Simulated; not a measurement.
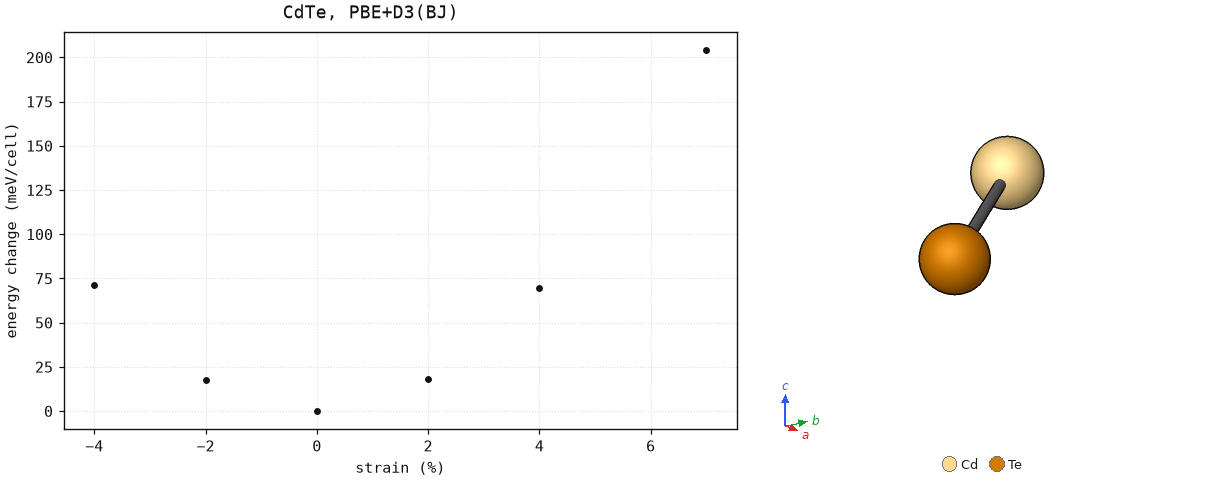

Plotted: energy change against strain for CdTe (a slab or sheet, periodic in two directions). The slab (repeated in the plane, vacuum cut away) is drawn beside the plot.

The given structure:
```
CELL_PARAMETERS angstrom
4.67810 0.00000 0.00000
-2.33900 4.05130 0.00000
0.00000 0.00000 28.00000
ATOMIC_POSITIONS crystal
Cd 0.33333 0.66667 0.50959
Te 0.66667 0.33333 0.49041
```

Calculation: a free-standing sheet under strain in its plane, atoms relaxed at each strain, energy counts from the given unstrained cell, the sheet is isolated along c, plane waves with PAW datasets, Γ-centred k mesh. Level: PBE with D3(BJ), no spin polarisation.

wave cutoff 420 eV; k mesh 6×6×1; occupations Gaussian; smearing width 0.02 eV; boundary isolated; strain kind biaxial.

Q: Is the given structure stable along this path?

A: Yes: the energy rises on both sides of the starting structure, which is therefore a minimum along this path.

Caveats: a crossing between the sampled k points may be missed; xc potential rough in thin density.

The computed values:

```json
{"strain (%)": "-4", "energy change (meV/cell)": "71"}
{"strain (%)": "-2", "energy change (meV/cell)": "18"}
{"strain (%)": "0", "energy change (meV/cell)": "0"}
{"strain (%)": "2", "energy change (meV/cell)": "18"}
{"strain (%)": "4", "energy change (meV/cell)": "70"}
{"strain (%)": "7", "energy change (meV/cell)": "204"}
```

Wall-clock times with 2 atoms in the input: PBE+D3(BJ) relaxation (5 runs), 40 to 57 s each on one thread of Arm Neoverse V1; PBE+D3(BJ) cell relaxation, 2.2 min on one thread of AMD EPYC 7571. Launch command: `dft run input.yaml --threads 1 --pin off --max-ram 2560MiB --backend cpu --events-out ev --progress --plain --runs-dir out`. The times give a sense of scale, and aren't a controlled comparison. The hosts were shared, so the times are rough. The program was a development build.
